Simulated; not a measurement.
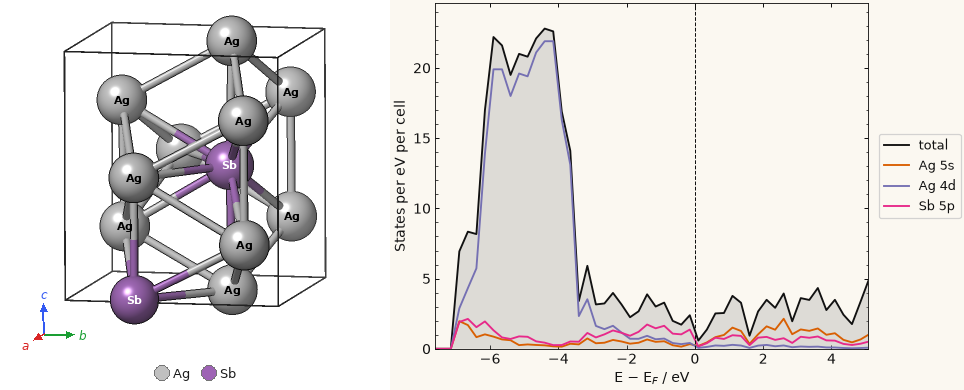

Source: calculation with the program.

Density of states, beside the structure. Energies are counted from the Fermi level. The partial curves are projected on Löwdin-orthogonalised atomic shells; they sum to less than the total at higher energies, where shells without a projector contribute.

Input of the run:

```
crystal:
  lattice:
    - [5.94640188, 0.03612938, -0.02096125]
    - [0.02925397, 4.79051043, -0.01006485]
    - [-0.01833675, -0.01087459, 5.17626218]
  atoms:
    - { symbol: Ag, position: [0.258633, 0.005662, 0.836962] }
    - { symbol: Ag, position: [0.757686, 0.000243, 0.841913] }
    - { symbol: Ag, position: [0.755008, 0.493203, 0.171249] }
    - { symbol: Ag, position: [0.249778, 0.50763, 0.155993] }
    - { symbol: Sb, position: [0.991891, 0.017279, 0.321605] }
    - { symbol: Sb, position: [0.49875, 0.492432, 0.663887] }
    - { symbol: Ag, position: [0.998913, 0.497807, 0.674537] }
    - { symbol: Ag, position: [0.500563, 0.003877, 0.322787] }
kpoints:
  mp_grid: { grid: [3, 4, 4], shift: [0.0, 0.5, 0.5] }
magnetization:
  spin_polarized: false
scf:
  occupations: { method: fermi_dirac }
  lower_state_search: "off"
  max_iter: 200
hamiltonian:
  pseudopotentials: { kind: paw }
  xc: lda
basis:
  ecutwfc: 420
  fft_grid_basis: typed
output:
  forces: true
  stress: true
  eigenvalues: true
  populations: true
  elf: true
  write_potential: true
  volumetric_format: npy
  dos:
    e_range: [-12, 8]
    de: 0.05
    projected: { site_lists: { Ag: [Ag], Sb: [Sb] } }
checkpoint:
  read: saved_state
```

**What is the density of states at the Fermi level?**

It is a metal. The density of states at the Fermi level isn't well fixed here: it changes fast, and within 0.3 eV it runs from 0.59 to 2.4 per eV and cell.

**Where is the centre of the Ag 4d band?**

Over the range shown, the centre of the Ag 4d weight lies 4.7 eV below the Fermi level, and the shell is essentially full.

The structure was built from a prototype or by substitution, so it need not be a known phase. The atoms aren't at rest in this cell (largest force 0.6 eV/Å), so the relaxed material can differ.

Run time: the run behind this (8 atoms in its input) took 20 s of wall time on one thread (processor not recorded). The program was a development build.
